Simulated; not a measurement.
The calculation's input:

```
crystal:
  lattice:
    - [4.7424804834, 0.0, 0.0]
    - [0.0, 4.7424804834, 0.0]
    - [0.0, 0.0, 4.7424804834]
  atoms:
    - { symbol: Na, position: [0.0, 0.5, 0.5] }
    - { symbol: Na, position: [0.5, 0.0, 0.5] }
    - { symbol: Na, position: [0.5, 0.5, 0.0] }
    - { symbol: "N", position: [0.5, 0.5, 0.5] }
basis:
  ecutwfc: 420
kpoints:
  mp_grid: { grid: [10, 10, 10] }
hamiltonian:
  xc: pbe
scf:
  occupations: { method: gaussian, width: 0.1 }
output:
  forces: true
  stress: true
  eigenvalues: true
  write_density: true
  write_potential: true
  elf: true
  volumetric_format: npy
relax:
  adjacent_minimum: "off"
  f_tol: 0.01
  max_steps: 80
  cell: { stress_tol: 0.05 }
```

Command:

```sh
dft run input.yaml --threads 1 --pin off --max-ram 2048MiB --backend cpu --events-out ev --progress --plain --runs-dir out
```

Below, planes, directions and counts refer to the conventional cell (a = 4.74 Å, b = 4.74 Å, c = 4.74 Å, α = 90.00°, β = 90.00°, γ = 90.00°).

The fields are those of the run's last geometry, not of the input's.

Space group Pm-3m; a structure generated by program, which may or may not match a known phase.

Computed with DFT PBE, scalar-relativistic, plane waves, PAW.

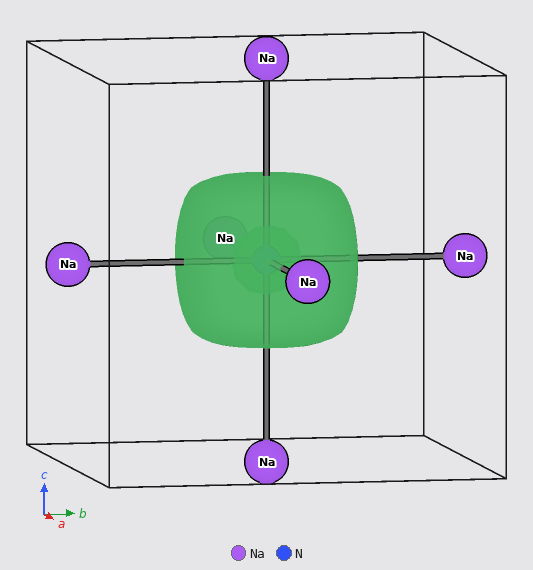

Na3N. Isosurface of the electron localisation function at 0.65 (green), seen slightly off an axis. Core shells and regions of very low density are left out. Sticks mark near contacts.

Core electrons are frozen (PAW), and the valence fields are smoothed inside the atomic spheres.

Q: Identify the bonds, lone pairs and shells in this picture.

A: The surface consists of one region wrapped around N (its valence shell), counted in one cell of 4 atoms. Any copies at cell faces, edges or corners count once. Along the contacts the grid gives the following. Na–N (2.37 Å): the ELF peaks at about 0.80 in the valence shell of N, 0.8 Å from its nucleus, and is about 0.25 at the midpoint; no localised pair shows between them.

Q: Metal or insulator at this level of theory?

A: It is gapless in this calculation (a metal or semimetal).

Run time: the PBE cell relaxation behind this (4 atoms in its input) took 12 s of wall time on one thread of Arm Neoverse V2, with a peak memory of 0.38 GiB. The host was shared, so the time is rough. The program was a development build.
